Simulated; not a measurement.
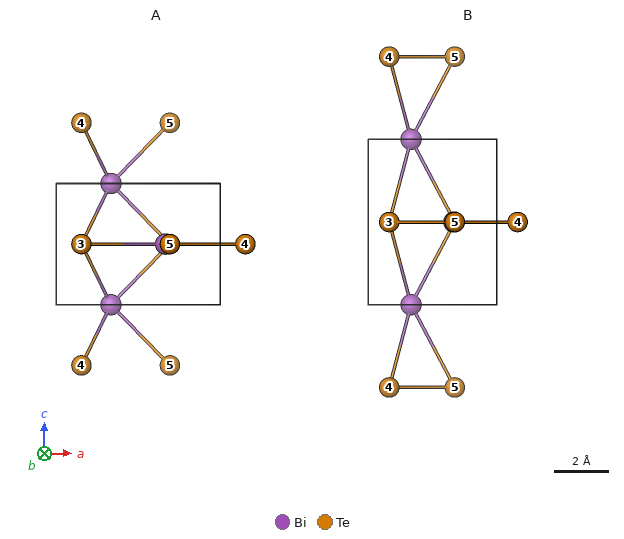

Two geometries of solid Bi2Te3 (a generated structure, set up in P-6m2) (coarse preliminary run), drawn at one scale. One is the start of a relaxation, the other its converged end. Style: ball-and-stick. Shown: the cell of the calculation, along the b axis.

Method: DFT PBE, scalar-relativistic, plane waves, PAW. Settings: plane-wave cutoff 420 eV; k-point mesh 6 × 6 × 4; occupations gaussian; smearing width 0.1 eV; no spin polarisation; cell and atoms relaxed; force threshold 0.04 eV/Å; at most 70 steps.

Q: Which one is relaxed?

A: Structure A is the relaxed one. The largest moves relative to the cell, 0.12 Å, are those of Te atoms. Bi stays in place. The volume changes by +19.5 %, with a = b 5.503 → 7.026 Å (+27.7 %), c 6.140 → 4.502 Å (−26.7 %). Some distances before and after: Te–Te 2.810 → 3.791 Å, Bi–Te 2.752 → 3.517 Å, Te–Te 2.693 → 3.235 Å, Bi–Te 3.472 → 3.140 Å. Bond angles that change, for instance: Bi–Te–Bi 124.3° → 91.6°, Te–Bi–Te 124.3° → 91.6°, Te–Bi–Te 153.0° → 139.2°. The space group stays P-6m2 (No. 187). Over 11 accepted moves (14 points after the start) the energy falls by 1539 meV per atom. Largest force component: 1.2 eV/Å at the start, 0.0096 eV/Å at the end. Pressure: 29.44 GPa at the start and −0.06 GPa at the end. The line search rejected the trial step at point 8 of the run, counted from 0. The SCF was repeated twice at an unchanged geometry on a basis and grid sized afresh for the cell, which shifted the energy by 49.6 meV per atom at most.

Time and hardware: a run of the PBE cell relaxation behind this (5 atoms in its input) needed 3.5 min of wall time on one thread of Arm Neoverse V2, with a peak memory of 0.46 GiB. Command: `dft run input.yaml --threads 1 --pin off --max-ram 2560MiB --backend cpu --events-out ev --progress --plain --runs-dir out`. The host was shared with other jobs. The program was a development build.
